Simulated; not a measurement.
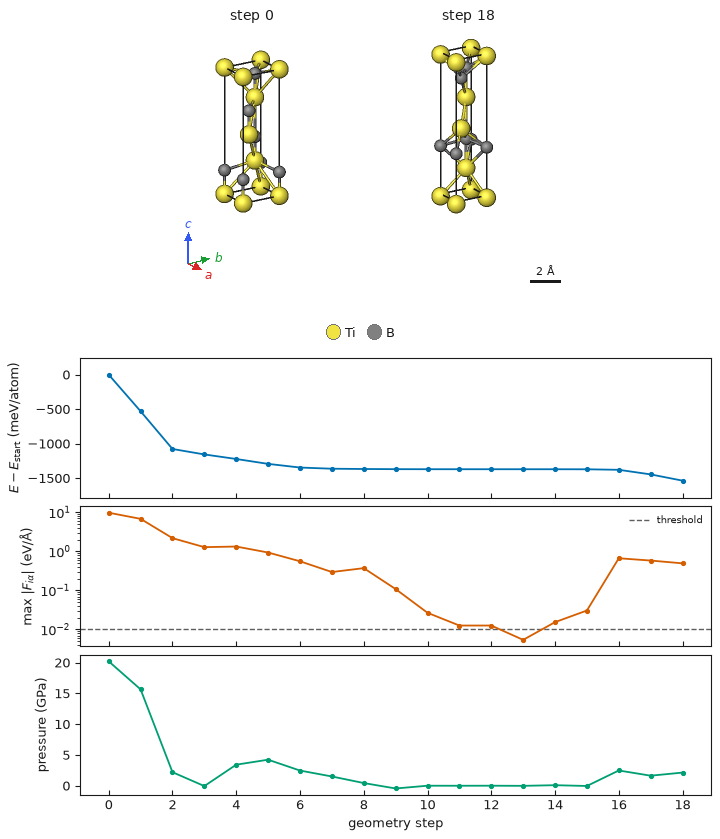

First and last geometry of a relaxation of solid TiB (a generated structure, set up in P6_3mc), with the history of the run. A ball-and-stick model of the cell of the calculation, seen slightly off an axis.

Case: stacking ABCB.

The calculation used an electronic-structure code, DFT PBEsol, scalar-relativistic, plane waves, PAW. Set-up: plane-wave cutoff 420 eV; k-point mesh 12 × 12 × 5; occupations gaussian; smearing width 0.1 eV; no spin polarisation; cell and atoms relaxed; force threshold 0.01 eV/Å; at most 45 steps.

Did the run converge, and what did it change?

Answer. The run was cut off at its time limit before the relaxation converged, so the last structure is only a point on the way. Over 18 geometry steps the energy falls by 1536 meV per atom. Largest force component: 9.8 eV/Å at the start, 0.5 eV/Å at the end. Pressure: 20.22 GPa at the start and 2.14 GPa at the end. The largest moves relative to the cell, 1.50 Å, are those of B atoms. Largest moves by element: B 1.50 Å, Ti 0.77 Å. The volume changes by −20.6 %, with a = b 3.830 → 3.223 Å (−15.8 %), c 8.826 → 9.894 Å (+12.1 %). Some distances before and after: B–Ti 1.655 → 3.518 Å, B–B 3.124 → 1.901 Å, B–Ti 3.535 → 2.346 Å, Ti–Ti 3.124 → 2.634 Å. New near contacts form: B–Ti (3.53 → 2.35 Å). Near contacts open: B–Ti (1.65 → 3.52 Å). Among the angles between lasting bonds that change: Ti–B–Ti 114.3° → 80.7°, B–Ti–B 114.3° → 98.2°, Ti–B–Ti 114.3° → 98.2°. The space group stays P6_3mc (No. 186). The run took 9 min on 1 thread of Arm Neoverse V2, on a shared host, peak memory 0.49 GiB.

| step | E − E(0), meV/atom | largest force component, eV/Å | pressure, GPa | volume, Å³/atom |
| --- | --- | --- | --- | --- |
| 0 | 0.00 | 9.8383 | 20.22 | 14.013 |
| 1 | -530.00 | 6.8534 | 15.66 | 13.464 |
| 2 | -1076.44 | 2.1938 | 2.21 | 13.371 |
| 3 | -1155.56 | 1.2889 | -0.05 | 13.251 |
| 4 | -1221.55 | 1.3373 | 3.43 | 12.646 |
| 5 | -1292.45 | 0.9389 | 4.24 | 12.326 |
| 6 | -1345.45 | 0.5602 | 2.47 | 12.272 |
| 7 | -1362.60 | 0.2969 | 1.51 | 12.194 |
| 8 | -1366.58 | 0.3737 | 0.44 | 12.079 |
| 9 | -1368.95 | 0.1087 | -0.44 | 12.039 |
| 10 | -1369.70 | 0.0268 | 0.01 | 12.015 |
| 11 | -1369.78 | 0.0126 | 0.01 | 11.999 |
| 12 | -1369.90 | 0.0126 | 0.01 | 11.952 |
| 13 | -1369.96 | 0.0054 | -0.01 | 11.915 |
| 14 | -1370.10 | 0.0154 | 0.10 | 11.817 |
| 15 | -1370.78 | 0.0307 | -0.03 | 11.711 |
| 16 | -1378.28 | 0.6696 | 2.49 | 11.210 |
| 17 | -1444.92 | 0.5846 | 1.64 | 11.166 |
| 18 | -1535.59 | 0.4961 | 2.14 | 11.125 |
